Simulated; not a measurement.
# Two runs on AlP

System: AlP (F-43m, 2 atoms in the cell).
Method of run 1: DFT, PBE, all-electron LAPW, scalar-relativistic, no spin polarisation.

Its volume is 0.94 times that of the source entry. Text and figures count atoms from 1; the logs count them from 0 in places.

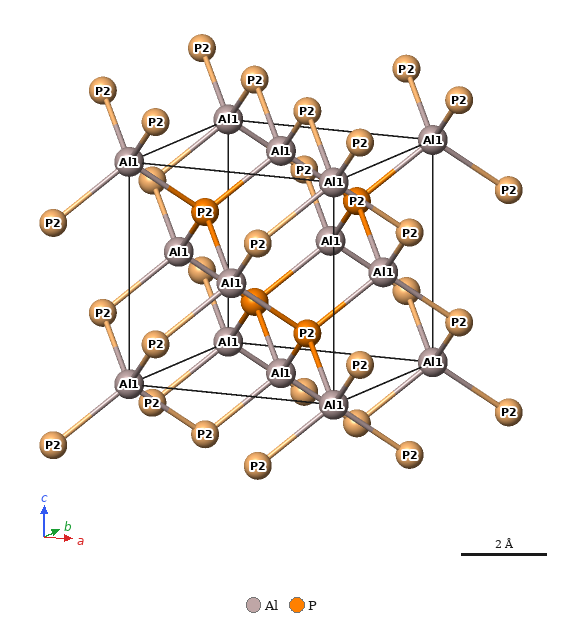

The input geometry (ball-and-stick view of the cell 4 times as large as that of the calculation, set on its symmetry axes, seen slightly off an axis; neighbours outside the cell are drawn fainter; atoms are numbered from 1 in the order of the input). Near neighbours in the crystal (not all of them lie inside the picture): Al has 4 P at 2.34 Å; P has 4 Al at 2.34 Å.

## Input, run 1
```yaml
crystal:
  lattice:
    - [0.0, 2.6972709166, 2.6972709166]
    - [2.6972709166, 0.0, 2.6972709166]
    - [2.6972709166, 2.6972709166, 0.0]
  atoms:
    - { symbol: Al, position: [0.0, 0.0, 0.0] }
    - { symbol: P, position: [0.25, 0.25, 0.25] }
kpoints:
  mp_grid: { grid: [14, 14, 14] }
scf:
  occupations: { method: fermi_dirac, width: 0.1 }
hamiltonian:
  xc: pbe
  pseudopotentials: { kind: all_electron, lapw: { basis_error: 0.001 } }
output:
  forces: true
  stress: true
  eigenvalues: true
  populations: true
```

Command:
```bash
dft run input.yaml --threads 1 --pin off --max-ram 2048MiB --backend cpu --events-out ev --progress --plain --runs-dir out
```

Hardware: 1 thread of Intel Xeon (Granite Rapids), 64 GiB of memory available, shared host.

## Output, shortened to warnings, some set-up lines, iterations and results (run 1)
```
Basis set: ecut = 224.44782492078267 eV, 307 PW (Γ), exchange–correlation at level 2
Symmetry: 24 space group operations
k-points: 104 of 2744 (time reversal used)
Initial density: superposition of atomic densities (chi_scale 0.1, normalization cell, long waves kept (reshape's long-wave potential 0.00 eV rms))
[...]
SCF iter   1: F=—  HF=-15918.070954 eV  |F-HF|=—  |Δ(HF+E_count)|=         —  Δρ=4.67e-2  dr2=1.25e0  ethr=5.19e-3  ⟨swp⟩=2.0  Hψ=12118  notcnv=0
SCF iter   2: F=—  HF=-15917.729746 eV  |F-HF|=—  |Δ(HF+E_count)|=   3.41e-1  Δρ=1.60e-2  dr2=7.90e-2  ethr=3.31e-4  ⟨swp⟩=2.0  Hψ=8304  notcnv=0
SCF iter   3: F=—  HF=-15917.721442 eV  |F-HF|=—  |Δ(HF+E_count)|=         —  Δρ=6.14e-3  dr2=1.23e-2  ethr=3.29e-4  ⟨swp⟩=2.0  Hψ=4268  notcnv=0
SCF iter   4: F=—  HF=-15917.721829 eV  |F-HF|=—  |Δ(HF+E_count)|=   3.87e-4  Δρ=4.80e-4  dr2=5.34e-5  ethr=5.14e-5  ⟨swp⟩=2.0  Hψ=4399  notcnv=0
SCF iter   5: F=—  HF=-15917.721889 eV  |F-HF|=—  |Δ(HF+E_count)|=   6.01e-5  Δρ=8.52e-5  dr2=1.59e-6  ethr=2.22e-7  ⟨swp⟩=3.0  Hψ=4642  notcnv=0
SCF iter   6: F=-15917.721891 eV  HF=-15917.721891 eV  |F-HF|=1.23e-7  |Δ(HF+E_count)|=   2.32e-6  Δρ=1.64e-5  dr2=7.16e-8  ethr=6.63e-9  ⟨swp⟩=3.0  Hψ=4665  notcnv=0
SCF 1 converged in 6 iterations: F = -15917.721891 eV  dr2 = 7.16e-8
SCF converged after 6 iterations
Free energy (F): -15917.721891 eV
Harris-Foulkes:  -15917.721891 eV  (|F-HF|=1.23e-7)
Internal energy: -15917.721877 eV  (E = F + TS)
E sigma→0 (E₀):  -15917.721884 eV
Entropy (-TS):   -0.000014 eV (-0.007 meV/atom)
Fermi energy:    7.518125 eV
--- Per-component energies (eV) ---
  E_band       = -1500.141769
  E_kinetic    = 15968.516908
  E_xc         = -1139.842701
  E_electrostatic = -30746.396083  (all electrons and nuclei)
  E_smearing   = -0.000014  (= −TS)
  E_closure    = 0.000000  (closes the sum)
  E_atoms      = -15907.407187  (free atoms, spherical and without spin; not in F)
  Σ components = -15917.721891   (vs F -15917.721891, Δ=0.00e0)
  Basis errors (estimates in eV, not in F): energy 4.8e-4 per atom: plane waves 4.4e-4 (2.6e-4 summed), levels above the bands 1.2e-29, relativity 1.0e-8, radial functions 4.1e-5, core shells 1.1e-13; eigenvalues (radial functions only) 1.4e-6; not estimated: angular momenta, meshes, grids; target …
--- Forces (eV/Å), atoms counted from 1 ---
  atom   1  Al     0.00000000    -0.00000000     0.00000000
  atom   2  P     -0.00000000    -0.00000000     0.00000000
  max |Σ_I F_I| component: 3.01e-17 eV/Å
--- Stress (GPa, compression-positive) ---
        5.789105       0.000000      -0.000000
        0.000000       5.789105       0.000000
       -0.000000       0.000000       5.789105
  P = ⅓ Tr σ = 5.7891 GPa (57.891 kbar)
--- Löwdin populations: 2 sites ---
  site symbol       q [e]
     0     Al     12.6262
     1      P     15.3130
  spilling = 0.002171 (of n_electrons = 28.000000)
```

For run 2 the input was changed thus:
```diff
-    - [0.0, 2.6972709166, 2.6972709166]
-    - [2.6972709166, 0.0, 2.6972709166]
-    - [2.6972709166, 2.6972709166, 0.0]
+    - [0.0, 2.5561045541, 2.5561045541]
+    - [2.5561045541, 0.0, 2.5561045541]
+    - [2.5561045541, 2.5561045541, 0.0]
```

Predict how the results change.

With the same functional and potentials, run 2 lies 290.7 meV per atom higher. The pressure goes from 5.79 to 28.89 GPa. The volume per atom goes from 19.62 to 16.70 Å³. The number of SCF iterations is the same. The plane waves at Γ go from 307 to 331.

## Output, shortened to warnings, some set-up lines, iterations and results (run 2)
```
Basis set: ecut = 261.95820496647747 eV, 331 PW (Γ), exchange–correlation at level 2
Symmetry: 24 space group operations
k-points: 104 of 2744 (time reversal used)
Initial density: superposition of atomic densities (chi_scale 0.1, normalization cell, long waves kept (reshape's long-wave potential 0.00 eV rms))
[...]
SCF iter   1: F=—  HF=-15917.553454 eV  |F-HF|=—  |Δ(HF+E_count)|=         —  Δρ=5.55e-2  dr2=1.39e0  ethr=5.78e-3  ⟨swp⟩=2.0  Hψ=11934  notcnv=0
SCF iter   2: F=—  HF=-15917.151384 eV  |F-HF|=—  |Δ(HF+E_count)|=   4.02e-1  Δρ=1.85e-2  dr2=9.41e-2  ethr=3.95e-4  ⟨swp⟩=2.0  Hψ=8342  notcnv=0
SCF iter   3: F=—  HF=-15917.140034 eV  |F-HF|=—  |Δ(HF+E_count)|=         —  Δρ=5.90e-3  dr2=8.87e-3  ethr=3.92e-4  ⟨swp⟩=2.0  Hψ=4383  notcnv=0
SCF iter   4: F=—  HF=-15917.140445 eV  |F-HF|=—  |Δ(HF+E_count)|=   4.11e-4  Δρ=5.99e-4  dr2=6.04e-5  ethr=3.70e-5  ⟨swp⟩=2.0  Hψ=4435  notcnv=0
SCF iter   5: F=—  HF=-15917.140504 eV  |F-HF|=—  |Δ(HF+E_count)|=   5.88e-5  Δρ=8.80e-5  dr2=1.38e-6  ethr=2.52e-7  ⟨swp⟩=3.0  Hψ=4564  notcnv=0
SCF iter   6: F=-15917.140505 eV  HF=-15917.140505 eV  |F-HF|=9.41e-8  |Δ(HF+E_count)|=   1.62e-6  Δρ=1.73e-5  dr2=5.85e-8  ethr=5.75e-9  ⟨swp⟩=3.0  Hψ=4612  notcnv=0
SCF 1 converged in 6 iterations: F = -15917.140505 eV  dr2 = 5.85e-8
SCF converged after 6 iterations
Free energy (F): -15917.140505 eV
Harris-Foulkes:  -15917.140505 eV  (|F-HF|=9.41e-8)
Internal energy: -15917.140441 eV  (E = F + TS)
E sigma→0 (E₀):  -15917.140473 eV
Entropy (-TS):   -0.000065 eV (-0.032 meV/atom)
Fermi energy:    9.284782 eV
--- Per-component energies (eV) ---
  E_band       = -1452.424802
  E_kinetic    = 15981.532804
  E_xc         = -1142.695889
  E_electrostatic = -30755.977356  (all electrons and nuclei)
  E_smearing   = -0.000065  (= −TS)
  E_closure    = 0.000000  (closes the sum)
  E_atoms      = -15907.407187  (free atoms, spherical and without spin; not in F)
  Σ components = -15917.140505   (vs F -15917.140505, Δ=0.00e0)
  Basis errors (estimates in eV, not in F): energy 4.9e-4 per atom: plane waves 4.4e-4 (2.6e-4 summed), levels above the bands 1.6e-30, relativity 7.9e-9, radial functions 4.8e-5, core shells 9.3e-14; eigenvalues (radial functions only) 1.5e-6; not estimated: angular momenta, meshes, grids; target …
--- Forces (eV/Å), atoms counted from 1 ---
  atom   1  Al     0.00000000     0.00000000     0.00000000
  atom   2  P     -0.00000000     0.00000000    -0.00000000
  max |Σ_I F_I| component: 1.39e-17 eV/Å
--- Stress (GPa, compression-positive) ---
       28.887363      -0.000000      -0.000000
       -0.000000      28.887363       0.000000
       -0.000000       0.000000      28.887363
  P = ⅓ Tr σ = 28.8874 GPa (288.874 kbar)
--- Löwdin populations: 2 sites ---
  site symbol       q [e]
     0     Al     12.6114
     1      P     15.3237
  spilling = 0.002317 (of n_electrons = 28.000000)
```

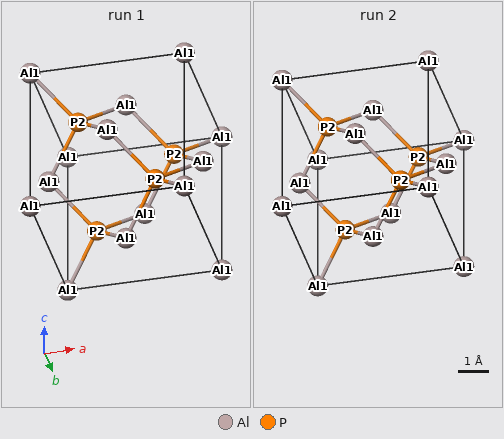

The two input geometries at one scale (ball-and-stick view of the cell 4 times as large as that of the calculation, set on its symmetry axes, seen at an oblique angle). No atom moves by more than 0.005 Å relative to the cell. The drawn cell changes as follows: a = b = c 5.395 → 5.112 Å (−5.2 %); the volume changes by −14.9 %. Among the contacts that change: Al1–P2 2.336 → 2.214 Å.

## The two runs side by side

| quantity | run 1 | run 2 |
| --- | --- | --- |
| outcome | converged | converged |
| free energy per atom (eV) | −7958.8609 | −7958.5703 |
| pressure (GPa) | 5.79 | 28.89 |
| volume per atom (Å³) | 19.62 | 16.70 |
| largest force (eV/Å) | 0.000 | 0.000 |
| SCF iterations | 6 | 6 |
| irreducible k-points | 104 | 104 |
| plane waves at Γ | 307 | 331 |
| wall time (shared host) | 8.6 s | 8.6 s |

For run 1: The cell is under a pressure of 5.8 GPa at this level, so it is not at its equilibrium volume. For run 2: The cell is under a pressure of 29 GPa at this level, so it is not at its equilibrium volume.
